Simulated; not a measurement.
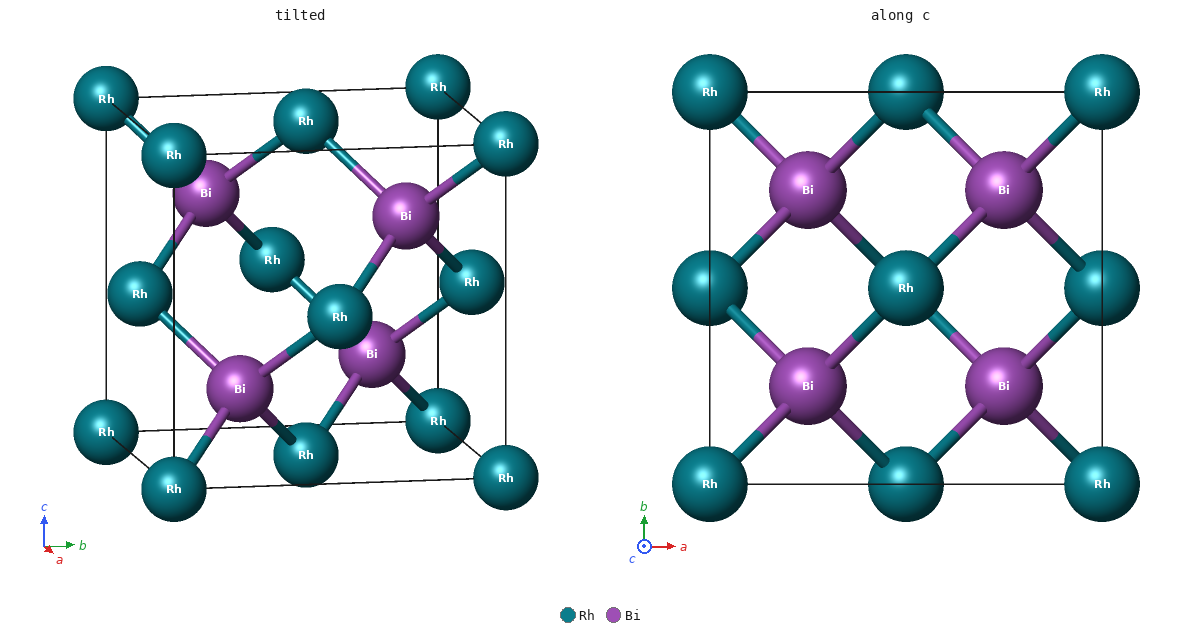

Ball-and-stick representation of a periodic structure, projected slightly off an axis and along the c axis. Atoms at the boundary of the conventional unit cell (the box) are drawn once for each face, edge or corner they touch.

BiRh, zinc blende (sphalerite type), space group F-43m (No. 216), a = 6.105 Å, b = 6.105 Å, c = 6.105 Å, α = 90.00°, β = 90.00°, γ = 90.00°. The initial geometry was a structure type filled with these elements by a generator (whether the compound takes this form wasn't checked). The cell was then set to another volume. It was run through an electronic-structure code as a DFT input.

This one geometry was computed with an electronic-structure code (DFT, plane waves, PAW) at five levels of theory: PBE, PBEsol, r2SCAN, LDA and PBE with spin-orbit coupling.

Question: Which level gives the highest pressure at this volume, and what does that say about its equilibrium volume?

Answer: Highest: PBE (0.1 GPa) and PBE with spin-orbit coupling (0.2 GPa), which points to the largest equilibrium volume. Lowest, with the smallest volume: LDA (-5.6 GPa). Levels within 0.5 GPa of each other can't be told apart.

Question: How does the band gap change with the level of theory?

Answer: All levels give a metal.

Question: Collect the results in a table.

Answer:
| level | cutoff (eV) | k-mesh of the run's cell | gap (eV) | pressure (GPa) |
| --- | --- | --- | --- | --- |
| PBE | 420 | 10×10×10 | metal | 0.1 |
| PBEsol | 420 | 10×10×10 | metal | -3.5 |
| r2SCAN | 500 | 10×10×10 | metal | -2.1 |
| LDA | 420 | 10×10×10 | metal | -5.6 |
| PBE with spin-orbit coupling | 420 | 10×10×10 | metal | 0.2 |

Gaps are taken on the k-mesh, the band path or extra points of each run.

Wall times with 2 atoms in the input: PBE single point, 2 s; LDA single point, 2.6 s; PBEsol single point, 2.6 s; r2SCAN single point, 6.5 s; PBE single point with spin-orbit coupling, 19 s. They ran on 2 threads of Arm Neoverse V1 or Arm Neoverse V2. Launch command: `dft run input.yaml --threads 2 --pin off --max-ram 2662MiB --backend cpu --events-out ev --progress --plain --runs-dir out`. Each time covers all that its run computed. The hosts were shared with other jobs. The program was a development build.
